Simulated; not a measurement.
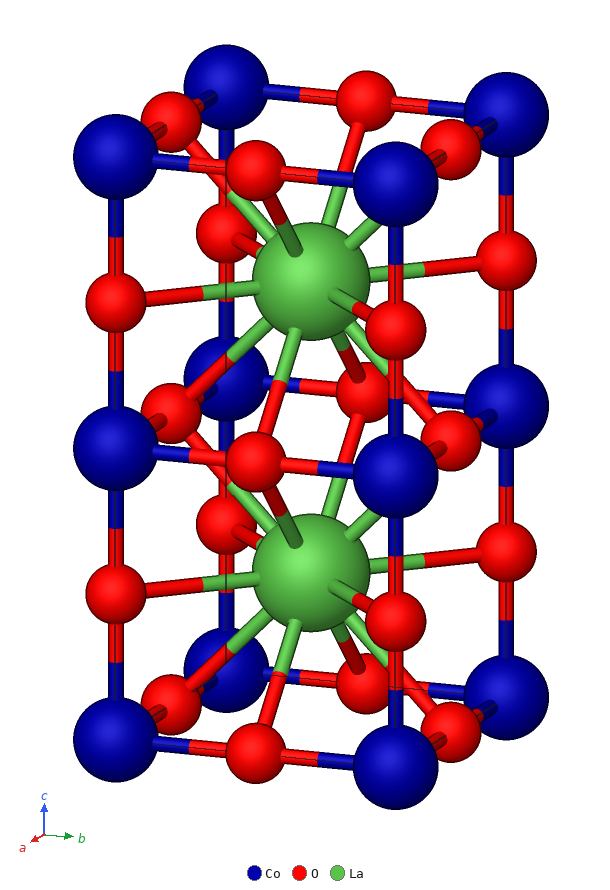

An orthographic ball-and-stick view of the structure, slightly off an axis. One simulation cell is framed, with atoms on its boundary repeated.

```yaml
crystal:
  lattice:
    - [3.84156, 0.00000, 0.00000]
    - [0.00000, 3.84156, 0.00000]
    - [0.00000, 0.00000, 7.68313]
  atoms:
    - { symbol: Co, position: [0.00000, 0.00000, 0.00000] }
    - { symbol: Co, position: [0.00000, 0.00000, 0.50000] }
    - { symbol: O, position: [0.50000, 0.00000, 0.00000] }
    - { symbol: O, position: [0.50000, 0.00000, 0.50000] }
    - { symbol: O, position: [0.00000, 0.50000, 0.00000] }
    - { symbol: O, position: [0.00000, 0.50000, 0.50000] }
    - { symbol: O, position: [0.00000, 0.00000, 0.25000] }
    - { symbol: O, position: [0.00000, 0.00000, 0.75000] }
    - { symbol: La, position: [0.50000, 0.50000, 0.25000] }
    - { symbol: La, position: [0.50000, 0.50000, 0.75000] }
```

Setup: DFT, PAW plane waves, r2SCAN; a kinetic-energy cutoff of 500 eV, the zone sampled with 6×6×3 points, Fermi-Dirac smearing of 0.1 eV, collinear spins.

Q: Give the Bader charge of each element.

A: La +2.17 e; Co +1.53 e; O -1.23 e.

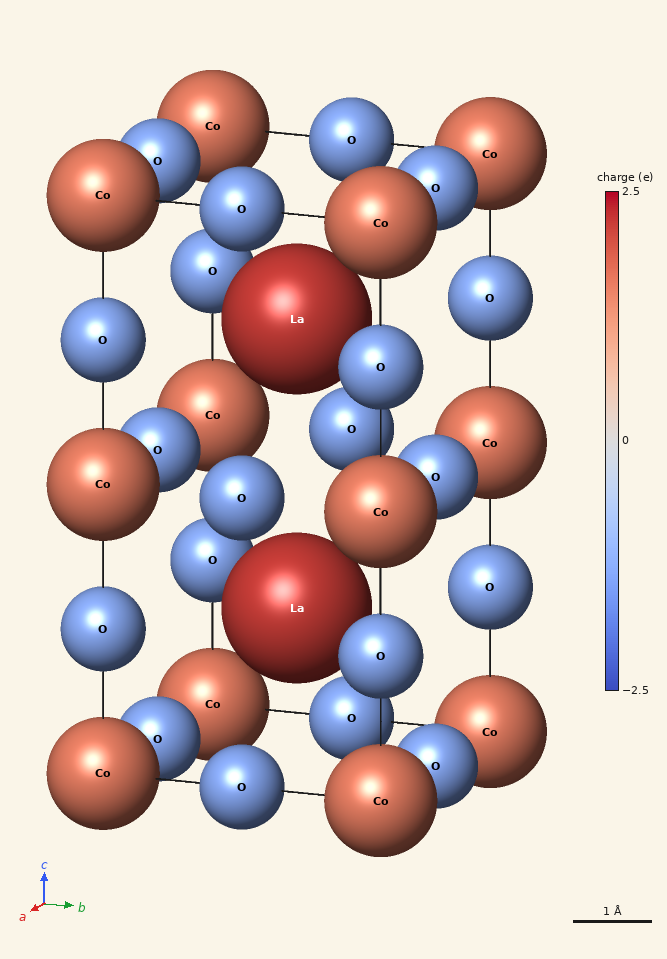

The atoms coloured by those charges.

The geometry is that of a generated cell, made by putting these elements into a known structure type (the compound may or may not exist in this form), without relaxation. It was the input of a calculation with the program.

At this level of theory the cell isn't at rest (stretched, at -6 GPa), so its distances can differ from those at equilibrium, the more so the softer the solid.

Timing: the run behind this (10 atoms in its input) took 5.8 min on 2 threads (processor not recorded). The program was a development build.
